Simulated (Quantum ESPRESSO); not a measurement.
# graphene, layer by layer, part 2 of 6

Aim: screening, gap and ionisation potential of graphene against the number of layers.

Quantum ESPRESSO 7.5; plane-wave DFT, PBE, GBRV ultrasoft pseudopotentials.

So far. Step 2 (Variable-cell relaxation, 1 layer):  The last row is no step: it is a fresh SCF in the final cell with a new plane-wave basis, +0 meV from the row before.

## 3. Ground state, 1 layer: no field

The zero-field run is the reference. tefield and dipfield are on already, so that all runs share k-points and boundary.

Level of this step: plane-wave DFT, PBE, GBRV ultrasoft pseudopotentials (Quantum ESPRESSO 7.5).

The input, n1.f0.in:

```
&control
  prefix = 'n1.f0'
  outdir = './out'
  pseudo_dir = './pseudo'
  calculation = 'scf'
  tprnfor = .true.
  tefield = .true.
  dipfield = .true.
/
&system
  ibrav = 0
  nat = 2
  ntyp = 1
  ecutwfc = 40
  ecutrho = 200
  occupations = 'smearing'
  smearing = 'fd'
  degauss = 0.004
  edir = 3
  emaxpos = 0.97
  eopreg = 0.04
  eamp = 0.0
  nbnd = 8
/
&electrons
  conv_thr = 1e-09
  mixing_beta = 0.4
  electron_maxstep = 120
  mixing_mode = 'plain'
/
ATOMIC_SPECIES
  C   12.0110  c_pbe_v1.2.uspp.F.UPF
CELL_PARAMETERS angstrom
  2.46556155000000 0.00000000000000 0.00000000000000
  -1.23278077500000 2.13523893700000 0.00000000000000
  0.00000000000000 0.00000000000000 17.00000000000000
ATOMIC_POSITIONS crystal
  C   0.666666666700 0.333333333300 0.500000000000
  C   0.333333333300 0.666666666700 0.500000000000
K_POINTS automatic
  12 12 1 0 0 0
```

Command:

```console
$ OMP_NUM_THREADS=1 mpirun -n 2 pw.x -nk 2 -in n1.f0.in > n1.f0.out
```

What it wrote:

```text
[banner, memory and clock lines left out]
Program PWSCF v.7.5 starts
[citation notice left out]

[...]
bravais-lattice index     =            0
     lattice parameter (alat)  =       4.6592  a.u.
     unit-cell volume          =     603.9595 (a.u.)^3
     number of atoms/cell      =            2
     number of atomic types    =            1
     number of electrons       =         8.00
     number of Kohn-Sham states=            8
     kinetic-energy cutoff     =      40.0000  Ry
     charge density cutoff     =     200.0000  Ry
     scf convergence threshold =      1.0E-09
     mixing beta               =       0.4000
     number of iterations used =            8  plain     mixing
     Exchange-correlation= SLA  PW   PBE  PBE
                           (   1   4   3   4   0   0   0)

[...]
PseudoPot. # 1 for C  read from file:
     ./pseudo/c_pbe_v1.2.uspp.F.UPF
     Pseudo is Ultrasoft + core correction, Zval =  4.0
     Generated by new atomic code, or converted to UPF format
     Using radial grid of  721 points,  4 beta functions with:
                l(1) =   0
                l(2) =   0
                l(3) =   1
                l(4) =   1
     Q(r) pseudized with  8 coefficients,  rinner =    1.100   1.100   1.100

     atomic species   valence    mass     pseudopotential
     C                 4.00    12.01100     C ( 1.00)

     No symmetry found

[...]
number of k points=    74  Fermi-Dirac smearing, width (Ry)=  0.0040
[...]
Dense  grid:    28957 G-vectors     FFT dimensions: (  24,  24, 150)

     Smooth grid:    20685 G-vectors     FFT dimensions: (  20,  20, 135)

     Initial potential from superposition of free atoms

     starting charge       7.9999, renormalised to       8.0000

     negative rho (up, down):  3.267E-04 0.000E+00

     Adding external electric field

     Computed dipole along edir(3) :
        Dipole                0.0000 Ry au,          0.0000 Debye
        Dipole field          0.0000 Ry au,

        Potential amp.       -0.0000 Ry
        Total length         30.8403 bohr

     Starting wfcs are    8 randomized atomic wfcs

     per-process dynamical memory:    28.9 Mb

     Self-consistent Calculation

     iteration #  1     ecut=    40.00 Ry     beta= 0.40
     Davidson diagonalization with overlap
     ethr =  1.00E-02,  avg # of iterations =  5.5

     negative rho (up, down):  1.454E-04 0.000E+00

     Adding external electric field

     Computed dipole along edir(3) :
        Dipole                0.0001 Ry au,          0.0002 Debye
        Dipole field          0.0000 Ry au,

        Potential amp.       -0.0001 Ry
        Total length         30.8403 bohr

     total energy              =     -22.98711855 Ry
     estimated scf accuracy    <       0.19573616 Ry

     iteration #  2     ecut=    40.00 Ry     beta= 0.40
[...]
negative rho (up, down):  8.025E-05 0.000E+00

[...]
Dipole               -0.0002 Ry au,         -0.0004 Debye
[...]
total energy              =     -22.97392708 Ry
     estimated scf accuracy    <       0.03940794 Ry

     iteration #  3     ecut=    40.00 Ry     beta= 0.40
[...]
negative rho (up, down):  6.401E-05 0.000E+00

[...]
Dipole                0.0003 Ry au,          0.0008 Debye
[...]
total energy              =     -22.98050458 Ry
     estimated scf accuracy    <       0.00092546 Ry

     iteration #  4     ecut=    40.00 Ry     beta= 0.40
[...]
negative rho (up, down):  6.781E-05 0.000E+00

[...]
Dipole               -0.0000 Ry au,         -0.0001 Debye
[...]
total energy              =     -22.98050291 Ry
     estimated scf accuracy    <       0.00050731 Ry

     iteration #  5     ecut=    40.00 Ry     beta= 0.40
[...]
negative rho (up, down):  8.336E-05 0.000E+00

[...]
Dipole                0.0000 Ry au,          0.0001 Debye
[...]
total energy              =     -22.98057341 Ry
     estimated scf accuracy    <       0.00000235 Ry

     iteration #  6     ecut=    40.00 Ry     beta= 0.40
[...]
negative rho (up, down):  9.627E-05 0.000E+00

[...]
Dipole               -0.0000 Ry au,         -0.0000 Debye
[...]
total energy              =     -22.98057529 Ry
     estimated scf accuracy    <       0.00000045 Ry

     iteration #  7     ecut=    40.00 Ry     beta= 0.40
[...]
negative rho (up, down):  1.049E-04 0.000E+00

[...]
Dipole                0.0000 Ry au,          0.0000 Debye
[...]
total energy              =     -22.98057537 Ry
     estimated scf accuracy    <          7.0E-09 Ry

     iteration #  8     ecut=    40.00 Ry     beta= 0.40
[...]
negative rho (up, down):  1.190E-04 0.000E+00

[...]
Dipole                0.0000 Ry au,          0.0000 Debye
[...]
End of self-consistent calculation

          k = 0.0000 0.0000 0.0000 (  2597 PWs)   bands (ev):

   -21.5283  -9.6429  -5.0700  -5.0700   1.2152   2.0068   2.2738   3.7011

          k = 0.0000 0.0962 0.0000 (  2596 PWs)   bands (ev):

   -21.3644  -9.4471  -5.7200  -5.4087   1.4384   2.2325   2.5014   3.9260

[...]
the Fermi energy is    -2.0251 ev

!    total energy              =     -22.98057542 Ry
     estimated scf accuracy    <          2.0E-10 Ry
     smearing contrib. (-TS)   =      -0.00015403 Ry
     internal energy E=F+TS    =     -22.98042139 Ry

     The total energy is F=E-TS. E is the sum of the following terms:
     one-electron contribution =    -184.03832320 Ry
     hartree contribution      =      93.33096886 Ry
     xc contribution           =      -7.26681195 Ry
     ewald contribution        =      74.99374490 Ry
     electric field correction =       0.00000000 Ry

     convergence has been achieved in   8 iterations

     negative rho (up, down):  1.190E-04 0.000E+00

     Forces acting on atoms (cartesian axes, Ry/au):

     atom    1 type  1   force =     0.00000004   -0.00000011   -0.00000000
     atom    2 type  1   force =    -0.00000004    0.00000011    0.00000000

     Total force =     0.000000     Total SCF correction =     0.000007
     SCF correction compared to forces is large: reduce conv_thr to get better values

[...]
```

Wall time 8 s (2 MPI ranks of Arm Neoverse V1, shared host); peak memory 0.15 GiB; 16 s of CPU time.

Read from the output:

```
free energy                          : -312.6667 eV
energy at zero smearing              : -312.6656 eV
Fermi energy                         : -2.025 eV
dipole along the normal              : 0 e·Å
valence top, on the run's zero       : -2.025 eV
conduction bottom, on the run's zero : -2.025 eV
gap by band count                    : 1.84e-6 eV
```

By band count these two levels touch or overlap: there is no gap, and they are no band edges.

The run needed 8 iterations to bring the estimated error under 1e-09 Ry.

## 4. Electrostatic potential, 1 layer

The vacuum level is read from the electrostatic potential (plot_num = 11), averaged over planes.

The input, n1.f0.pot.in:

```
&inputpp
  prefix = 'n1.f0'
  outdir = './out'
  filplot = 'n1.f0.pot.dat'
  plot_num = 11
/
```

Command:

```console
$ OMP_NUM_THREADS=1 mpirun -n 2 pp.x -in n1.f0.pot.in > n1.f0.pot.out
```

What it wrote:

```text
[banner, memory and clock lines left out]
Program POST-PROC v.7.5 starts

          URL

     ./out/n1.f0.save/

     IMPORTANT: XC functional enforced from input :
     Exchange-correlation= PBE
                           (   1   4   3   4   0   0   0)
     Any further DFT definition will be discarded
     Please, verify this is what you really want

     negative rho (up, down):  1.190E-04 0.000E+00

     Adding external electric field

     Computed dipole along edir(3) :
        Dipole                0.0000 Ry au,          0.0000 Debye
        Dipole field          0.0000 Ry au,

        Potential amp.       -0.0000 Ry
        Total length         30.8403 bohr

     Calling punch_plot, plot_num =  11

     Adding external electric field

     Computed dipole along edir(3) :
        Dipole                0.0000 Ry au,          0.0000 Debye
        Dipole field          0.0000 Ry au,

        Potential amp.       -0.0000 Ry
        Total length         30.8403 bohr

     Writing data to file  n1.f0.pot.dat
     Message from routine chdens:
     namelist plot not found or invalid, exiting
```

Wall time 0.7 s (2 MPI ranks); peak memory 0.09 GiB.

Numbers from this step:

```
work function of the upper face                                       : 4.251 eV
slope of the potential above                                          : 9.08e-6 eV/Å
upper vacuum line continued to the top atoms, over the Fermi level    : 4.251 eV
work function of the lower face                                       : 4.252 eV
slope of the potential below                                          : -1.64e-5 eV/Å
lower vacuum line continued to the bottom atoms, over the Fermi level : 4.251 eV
```

Electrostatic potential energy of an electron, with the sawtooth; zero at the Fermi level. The potential energy, planar mean by z:

```csv
z (Å),"potential energy, planar mean (eV)"
0,4.25
1,4.25
2,4.25
3,4.25
4,4.25
5,4.25
6,4.24
7,3.83
8,-9.15
9,-9.15
10,3.83
11,4.24
12,4.25
13,4.25
14,4.25
15,4.25
16,4.25
```

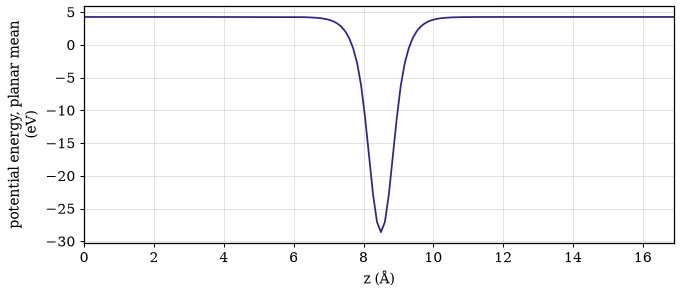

Potential energy, planar mean, plotted against z.

## 5. SCF with pw.x, 1 layer: field 0.1 V/Å

eamp is the field in Hartree atomic units (1 a.u. = 51.42 V/Å). With dipfield on, it is the field in the vacuum beside an isolated sheet. The run starts from the density of the one before.

n1.f1.in, as its differences from the input of step 3:

```diff
@@ -1,3 +1,3 @@
 &control
-  prefix = 'n1.f0'
+  prefix = 'n1.f1'
   outdir = './out'
@@ -21,3 +21,3 @@
   eopreg = 0.04
-  eamp = 0.0
+  eamp = 0.00194469
   nbnd = 8
@@ -29,2 +29,3 @@
   mixing_mode = 'plain'
+  startingpot = 'file'
 /
```

Command:

```console
$ cp -r out/n1.f0.save out/n1.f1.save
$ OMP_NUM_THREADS=1 mpirun -n 2 pw.x -nk 2 -in n1.f1.in > n1.f1.out
```

What it wrote:

```text
[banner, memory and clock lines left out]
Program PWSCF v.7.5 starts
[...]
number of electrons       =         8.00
     number of Kohn-Sham states=            8
     kinetic-energy cutoff     =      40.0000  Ry
     charge density cutoff     =     200.0000  Ry
[...]
number of k points=    74  Fermi-Dirac smearing, width (Ry)=  0.0040
[...]
Dense  grid:    28957 G-vectors     FFT dimensions: (  24,  24, 150)
[...]
The initial density is read from file :
[...]
negative rho (up, down):  1.190E-04 0.000E+00
[...]
Starting wfcs are    8 randomized atomic wfcs
[...]
negative rho (up, down):  1.189E-04 0.000E+00
[...]
estimated scf accuracy    <       0.00014073 Ry
[...]
negative rho (up, down):  1.189E-04 0.000E+00
[...]
estimated scf accuracy    <       0.00000932 Ry
[...]
negative rho (up, down):  1.189E-04 0.000E+00
[...]
estimated scf accuracy    <       0.00000023 Ry
[...]
negative rho (up, down):  1.189E-04 0.000E+00
[...]
estimated scf accuracy    <       0.00000006 Ry
[...]
negative rho (up, down):  1.190E-04 0.000E+00
[...]
Computed dipole along edir(3) :
        Dipole                0.0114 Ry au,          0.0291 Debye
        Dipole field          0.0002 Ry au,
        E field amplitude [Ha a.u.]:  1.9447E-03
        Potential amp.        0.1053 Ry
        Total length         30.8403 bohr
[...]
the Fermi energy is    -2.0105 ev
!    total energy              =     -22.98059761 Ry
     estimated scf accuracy    <          4.2E-10 Ry
     smearing contrib. (-TS)   =      -0.00015403 Ry
     internal energy E=F+TS    =     -22.98044358 Ry
[...]
one-electron contribution =    -184.03818334 Ry
     hartree contribution      =      93.33084231 Ry
     xc contribution           =      -7.26680571 Ry
     ewald contribution        =      74.99374490 Ry
     electric field correction =      -0.00004174 Ry
     convergence has been achieved in   5 iterations
     negative rho (up, down):  1.190E-04 0.000E+00
[...]
Total force =     0.000000     Total SCF correction =     0.000043
[...]
```

Elapsed: 6.8 s, on 2 MPI ranks; peak memory 0.15 GiB; 14 s of CPU time.

Read from the output:

| Property | Result |
| --- | --- |
| free energy | -312.6670 eV |
| energy at zero smearing | -312.6659 eV |
| Fermi energy | -2.010 eV |
| dipole along the normal | 0.006058 e·Å |
| valence top, on the run's zero | -2.011 eV |
| conduction bottom, on the run's zero | -2.011 eV |
| gap by band count | 2.50e-6 eV |

By band count these two levels touch or overlap: there is no gap, and they are no band edges.

## 6. SCF with pw.x, 1 layer: field −0.1 V/Å

The field is reversed. With a mirror plane this checks symmetry and convergence alone; for a polar sheet it tests linearity.

n1.f2.in, as its differences from the input of step 5:

```diff
@@ -1,3 +1,3 @@
 &control
-  prefix = 'n1.f1'
+  prefix = 'n1.f2'
   outdir = './out'
@@ -21,3 +21,3 @@
   eopreg = 0.04
-  eamp = 0.00194469
+  eamp = -0.00194469
   nbnd = 8
```

Command:

```console
$ cp -r out/n1.f0.save out/n1.f2.save
$ OMP_NUM_THREADS=1 mpirun -n 2 pw.x -nk 2 -in n1.f2.in > n1.f2.out
```

What it wrote:

```text
[banner, memory and clock lines left out]
Program PWSCF v.7.5 starts
[citation notice left out]

[...]
bravais-lattice index     =            0
     lattice parameter (alat)  =       4.6592  a.u.
     unit-cell volume          =     603.9595 (a.u.)^3
     number of atoms/cell      =            2
     number of atomic types    =            1
     number of electrons       =         8.00
     number of Kohn-Sham states=            8
     kinetic-energy cutoff     =      40.0000  Ry
     charge density cutoff     =     200.0000  Ry
     scf convergence threshold =      1.0E-09
     mixing beta               =       0.4000
     number of iterations used =            8  plain     mixing
     Exchange-correlation= SLA  PW   PBE  PBE
                           (   1   4   3   4   0   0   0)

[...]
PseudoPot. # 1 for C  read from file:
     ./pseudo/c_pbe_v1.2.uspp.F.UPF
     Pseudo is Ultrasoft + core correction, Zval =  4.0
     Generated by new atomic code, or converted to UPF format
     Using radial grid of  721 points,  4 beta functions with:
                l(1) =   0
                l(2) =   0
                l(3) =   1
                l(4) =   1
     Q(r) pseudized with  8 coefficients,  rinner =    1.100   1.100   1.100

     atomic species   valence    mass     pseudopotential
     C                 4.00    12.01100     C ( 1.00)

     No symmetry found

[...]
number of k points=    74  Fermi-Dirac smearing, width (Ry)=  0.0040
[...]
Dense  grid:    28957 G-vectors     FFT dimensions: (  24,  24, 150)

     Smooth grid:    20685 G-vectors     FFT dimensions: (  20,  20, 135)

     The initial density is read from file :
     ./out/n1.f2.save/charge-density

     negative rho (up, down):  1.190E-04 0.000E+00

     Adding external electric field

     Computed dipole along edir(3) :
        Dipole                0.0000 Ry au,          0.0000 Debye
        Dipole field          0.0000 Ry au,

        E field amplitude [Ha a.u.]: -1.9447E-03
        Potential amp.       -0.1200 Ry
        Total length         30.8403 bohr

     Starting wfcs are    8 randomized atomic wfcs

     per-process dynamical memory:    28.6 Mb

     Self-consistent Calculation

     iteration #  1     ecut=    40.00 Ry     beta= 0.40
     Davidson diagonalization with overlap
     c_bands:  1 eigenvalues not converged
     c_bands:  1 eigenvalues not converged
     c_bands:  1 eigenvalues not converged
     c_bands:  2 eigenvalues not converged
     c_bands:  1 eigenvalues not converged
     c_bands:  1 eigenvalues not converged
     c_bands:  1 eigenvalues not converged
     c_bands:  1 eigenvalues not converged
     c_bands:  1 eigenvalues not converged
     c_bands:  1 eigenvalues not converged
     c_bands:  1 eigenvalues not converged
     c_bands:  1 eigenvalues not converged
     c_bands:  2 eigenvalues not converged
     c_bands:  1 eigenvalues not converged
     c_bands:  1 eigenvalues not converged
     c_bands:  1 eigenvalues not converged
     c_bands:  3 eigenvalues not converged
     c_bands:  3 eigenvalues not converged
     ethr =  1.00E-05,  avg # of iterations = 19.2

     negative rho (up, down):  1.189E-04 0.000E+00

     Adding external electric field

     Computed dipole along edir(3) :
        Dipole               -0.0129 Ry au,         -0.0328 Debye
        Dipole field         -0.0003 Ry au,

        E field amplitude [Ha a.u.]: -1.9447E-03
        Potential amp.       -0.1034 Ry
        Total length         30.8403 bohr

     total energy              =     -22.98055290 Ry
     estimated scf accuracy    <       0.00014078 Ry

     iteration #  2     ecut=    40.00 Ry     beta= 0.40
[...]
negative rho (up, down):  1.189E-04 0.000E+00

[...]
Dipole               -0.0108 Ry au,         -0.0276 Debye
[...]
E field amplitude [Ha a.u.]: -1.9447E-03
[...]
total energy              =     -22.98059566 Ry
     estimated scf accuracy    <       0.00000927 Ry

     iteration #  3     ecut=    40.00 Ry     beta= 0.40
[...]
negative rho (up, down):  1.189E-04 0.000E+00

[...]
Dipole               -0.0113 Ry au,         -0.0287 Debye
[...]
E field amplitude [Ha a.u.]: -1.9447E-03
[...]
total energy              =     -22.98059752 Ry
     estimated scf accuracy    <       0.00000023 Ry

     iteration #  4     ecut=    40.00 Ry     beta= 0.40
[...]
negative rho (up, down):  1.189E-04 0.000E+00

[...]
Dipole               -0.0114 Ry au,         -0.0290 Debye
[...]
E field amplitude [Ha a.u.]: -1.9447E-03
[...]
total energy              =     -22.98059760 Ry
     estimated scf accuracy    <       0.00000006 Ry

     iteration #  5     ecut=    40.00 Ry     beta= 0.40
[...]
negative rho (up, down):  1.190E-04 0.000E+00

[...]
Dipole               -0.0114 Ry au,         -0.0291 Debye
[...]
E field amplitude [Ha a.u.]: -1.9447E-03
[...]
End of self-consistent calculation

          k = 0.0000 0.0000 0.0000 (  2597 PWs)   bands (ev):

   -21.5435  -9.6582  -5.0853  -5.0853   1.1401   1.9323   2.2761   3.7644

          k = 0.0000 0.0962 0.0000 (  2596 PWs)   bands (ev):

   -21.3797  -9.4624  -5.7353  -5.4240   1.3638   2.1579   2.5029   3.9894

[...]
the Fermi energy is    -2.0404 ev

!    total energy              =     -22.98059761 Ry
     estimated scf accuracy    <          4.0E-10 Ry
     smearing contrib. (-TS)   =      -0.00015403 Ry
     internal energy E=F+TS    =     -22.98044358 Ry

     The total energy is F=E-TS. E is the sum of the following terms:
     one-electron contribution =    -184.03818341 Ry
     hartree contribution      =      93.33084233 Ry
     xc contribution           =      -7.26680566 Ry
     ewald contribution        =      74.99374490 Ry
     electric field correction =      -0.00004174 Ry

     convergence has been achieved in   5 iterations

     negative rho (up, down):  1.190E-04 0.000E+00

     Forces acting on atoms (cartesian axes, Ry/au):

     atom    1 type  1   force =    -0.00000029   -0.00000041    0.00000007
     atom    2 type  1   force =     0.00000029    0.00000041   -0.00000007

     Total force =     0.000001     Total SCF correction =     0.000041
     SCF correction compared to forces is large: reduce conv_thr to get better values

[...]
```

The job ended after 6.8 s (2 MPI ranks; peak memory 0.15 GiB; 13 s of CPU time).

Read from the output:

* Fermi energy: -2.040 eV
* dipole along the normal: -0.006058 e·Å
* valence top, on the run's zero: -2.040 eV
* conduction bottom, on the run's zero: -2.040 eV
* gap by band count: 1.24e-6 eV

By band count these two levels touch or overlap: there is no gap, and they are no band edges.

## 7. Potential by pp.x, 1 layer

The input, n1.f1.pot.in:

```
&inputpp
  prefix = 'n1.f1'
  outdir = './out'
  filplot = 'n1.f1.pot.dat'
  plot_num = 11
/
```

Command:

```console
$ OMP_NUM_THREADS=1 mpirun -n 2 pp.x -in n1.f1.pot.in > n1.f1.pot.out
```

It took 0.71 s on 2 MPI ranks; peak memory 0.09 GiB; 1.3 s of CPU time.

Read from the output:

| Quantity | Value |
| --- | --- |
| slope of the potential above | 0.1000 eV/Å |
| upper vacuum line continued to the top atoms, over the Fermi level | 4.148 eV |
| slope of the potential below | 0.09998 eV/Å |
| lower vacuum line continued to the bottom atoms, over the Fermi level | 4.356 eV |

The slope in the vacuum is 0.100 eV/Å for an applied 0.10 V/Å, as it should be.

(Continued in part 3 of 6.)

[Logs are printed without paths, hosts, clocks, repeated set-up lines and the standing remarks that a program may print on its own settings, such as how far it seeks lower states.]

[Hosts, paths, dates, database ids (printed as entryN), source tags and the programs' standing remarks are cut or masked in the printed files.]

[Maps of the electrostatic potential energy from the unnamed code leave out the sawtooth potential of an applied field or a dipole correction, so their vacuum need not be flat; planar profiles and work functions include it.]
